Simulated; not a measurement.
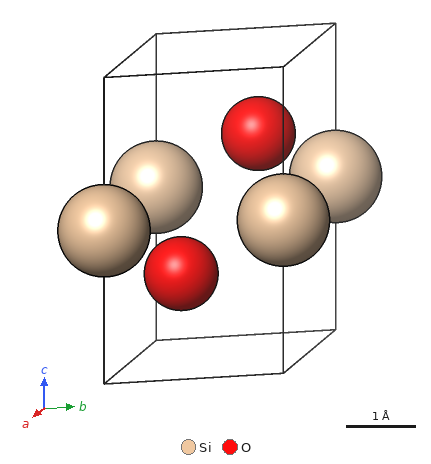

View slightly off an axis, drawn as a spheres-only model. The frame is the simulation cell; atoms at its boundary are shown with their periodic copies.

```
CELL_PARAMETERS angstrom
2.68655 0.00000 0.00000
-1.34327 2.32662 0.00000
0.00000 0.00000 4.60303
ATOMIC_POSITIONS crystal
Si 0.00000 0.00000 0.50000
O 0.33333 0.66667 0.69894
O 0.66667 0.33333 0.30106
```

Theory: DFT PBE+D3(BJ), scalar-relativistic, plane waves, PAW. Numerical settings: cutoff 420 eV, k-points on a 12×12×6 grid, Gaussian smearing of 0.02 eV, no spin polarisation.

What does a Bader analysis give?

Answer. Si +3.24 e; O -1.62 e.

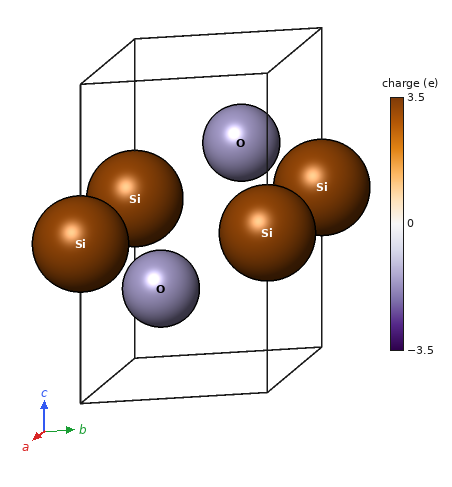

The atoms coloured by those charges.

The structure comes from a structure type filled with these elements by a generator (whether the compound takes this form wasn't checked). Earlier steps of the study may have refined or changed the cell and positions. It went into a calculation with the program.

Cost: the PBE+D3(BJ) single point behind this (3 atoms in its input) needed 26 s of wall time on one thread of Intel Xeon Platinum 8488C (Sapphire Rapids), with a peak memory of 0.38 GiB. The host was shared with other jobs. The program was a development build.
